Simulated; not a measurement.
# Calculations on TiSe

## 1. Relaxation

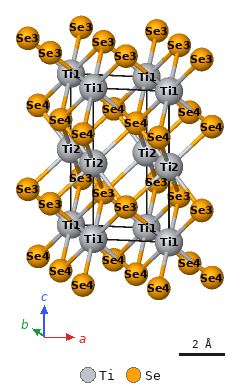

This is the input geometry for a relaxation of solid TiSe (built on the NiAs type). Style: ball-and-stick. Shown: the cell of the calculation, from a free direction.

Case: volume × 1.070.

Level of theory: DFT PBE, scalar-relativistic, plane waves, PAW.

The input:
```yaml
crystal:
  lattice:
    - [3.505429407, 0.0, 0.0]
    - [-1.7527147035, 3.0357909176, 0.0]
    - [0.0, 0.0, 6.9319940298]
  atoms:
    - { symbol: Ti, position: [0.0, 0.0, 0.0], spin: 0.05 }
    - { symbol: Ti, position: [0.0, 0.0, 0.5], spin: 0.05 }
    - { symbol: Se, position: [0.3333333333, 0.6666666667, 0.25] }
    - { symbol: Se, position: [0.6666666667, 0.3333333333, 0.75] }
basis:
  ecutwfc: 420
  ecutrho_ratio: 4
kpoints:
  mp_grid: { grid: [12, 12, 6] }
hamiltonian:
  xc: pbe
scf:
  occupations: { method: gaussian, width: 0.05 }
output:
  forces: true
  stress: true
  eigenvalues: true
  populations: true
magnetization:
  spin_polarized: true
relax:
  f_tol: 0.01
  max_steps: 40
  cell: { stress_tol: 0.1, fix: [volume] }
```

Command:
```bash
dft run input.yaml --threads 2 --pin off --max-ram 2662MiB --backend cpu --events-out ev --progress --plain --runs-dir out
```

> Predict the outcome.

The atoms keep their places relative to the cell (all moves are under 0.005 Å). The drawn cell changes at constant volume: a = b 3.505 → 3.514 Å (+0.2 %), c 6.932 → 6.898 Å (−0.5 %). The space group stays P6_3/mmc (No. 194). The energy falls by 0.8 meV per cell of the calculation in 2 accepted moves (3 points after the start). All forces vanish by symmetry, so only the cell relaxes. The pressure goes from −6.50 to −6.37 GPa. At 1 point the geometry stayed and the basis and grid were re-selected for the new cell (energy shift of less than 0.05 meV per cell of the calculation at most each time). The program noted that the starting moments weren't kept. The run took 38 s on 2 threads of Arm Neoverse V2, with other jobs on the host, peak memory 0.57 GiB.

Step by step:

| step | E − E(0), meV/atom | pressure, GPa | note |
| --- | --- | --- | --- |
| 0 | 0.00 | -6.50 |  |
| 1 | -0.13 | -6.29 |  |
| 2 | -0.21 | -6.37 |  |
| 3 | -0.21 | -6.37 | same geometry, new basis |

Final geometry:

```
Ti Se
1.0
     3.51411    0.00000    0.00000
    -1.75705    3.04331    0.00000
     0.00000    0.00000    6.89780
Ti Se
2 2
Direct
  0.00000 0.00000 0.00000
  0.00000 0.00000 0.50000
  0.33333 0.66667 0.25000
  0.66667 0.33333 0.75000
```

## 2. Relaxation

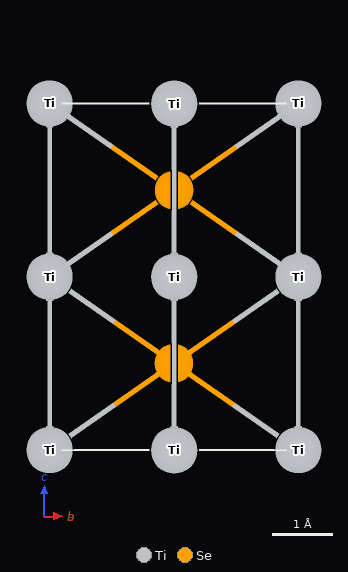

This is the input geometry for a relaxation of crystalline TiSe (built on the NiAs type). Style: ball-and-stick. Shown: the cell of the calculation, from a free direction.

Computed with an electronic-structure code, DFT PBE, scalar-relativistic, plane waves, PAW.

Input
```yaml
crystal:
  lattice:
    - [4.2114860206, 0.0, 0.0]
    - [-2.1057430103, 3.6472538815, 0.0]
    - [0.0, 0.0, 5.8697804608]
  atoms:
    - { symbol: Ti, position: [0.0, 0.0, 0.0], spin: 2.0 }
    - { symbol: Ti, position: [0.0, 0.0, 0.5], spin: 2.0 }
    - { symbol: Se, position: [0.3333333333, 0.6666666667, 0.25] }
    - { symbol: Se, position: [0.6666666667, 0.3333333333, 0.75] }
basis:
  ecutwfc: 420
  ecutrho_ratio: 4
kpoints:
  mp_grid: { grid: [10, 10, 6] }
hamiltonian:
  xc: pbe
scf:
  occupations: { method: gaussian, width: 0.05 }
output:
  forces: true
  stress: true
  eigenvalues: true
  populations: true
magnetization:
  spin_polarized: true
relax:
  f_tol: 0.01
  max_steps: 60
  cell: { stress_tol: 0.04 }
```

Run as
```bash
dft run input.yaml --threads 2 --pin off --max-ram 2662MiB --backend cpu --events-out ev --progress --plain --runs-dir out
```

> Predict the outcome.

The atoms keep their places relative to the cell (all moves are under 0.005 Å). Cell: a = b 4.211 → 3.418 Å (−18.8 %), c 5.870 → 6.816 Å (+16.1 %). Volume −23.5 %. Near-neighbour distances that change, for instance: Ti1–Ti2 2.935 → 3.408 Å, Ti1–Se3 2.840 → 2.607 Å. Bond angles that change, for instance: Ti1–Se3–Ti2 62.2° → 81.6°, Ti1–Se3–Ti1 95.7° → 81.9°, Se3–Ti1–Se3 95.7° → 81.9°. The space group stays P6_3/mmc (No. 194). The energy falls by 320 meV per atom in 9 accepted moves (11 points after the start). All forces vanish by symmetry, so only the cell relaxes. Pressure: −10.84 GPa at the start and 0.00 GPa at the end. At 2 points the geometry stayed and the basis and grid were re-selected for the new cell (energy shift of 1.4 meV per atom at most each time). The program noted that the starting moments weren't kept. The run took 2.2 min on 2 threads of Arm Neoverse V2 (shared host), peak memory 0.58 GiB.

The structure at the end:

```xyz
4
Lattice="3.4184 0.0000 0.0000 -1.7092 2.9604 0.0000 0.0000 0.0000 6.8163" Properties=species:S:1:pos:R:3 pbc="T T T"
Ti    0.0000    0.0000    6.8163
Ti    0.0000    0.0000    3.4081
Se    0.0000    1.9736    1.7041
Se    1.7092    0.9868    5.1122
```

After the run, drawn alike:

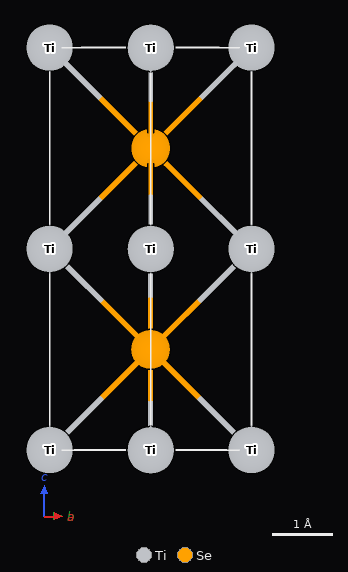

## 3. A change

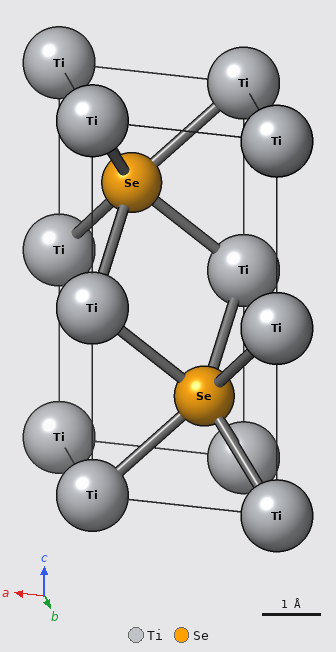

This is a crystal of TiSe (built on the NiAs type). The picture is a ball-and-stick view of the cell of the calculation, seen from a free direction.

Computed with DFT PBE, scalar-relativistic, plane waves, PAW. (plane-wave cutoff 420 eV; k-point mesh 12 × 12 × 6; occupations gaussian; smearing width 0.05 eV; collinear spin)

Now this is done to it. The cell is strained by −1.0 % along c and none across it (volume −1.0 %), the atoms keeping their fractional coordinates. No relaxation follows.

**Predict the response.**

Among the bonded contacts that change: Se–Ti 2.607 → 2.596 Å. The space group stays P6_3/mmc (No. 194). Energy change: +1.3 meV per atom. Pressure: 0.0 GPa before, 1.4 GPa after. The principal stresses (compression positive) are 2.4 GPa along c and 0.9 GPa across it. All forces vanish by symmetry.
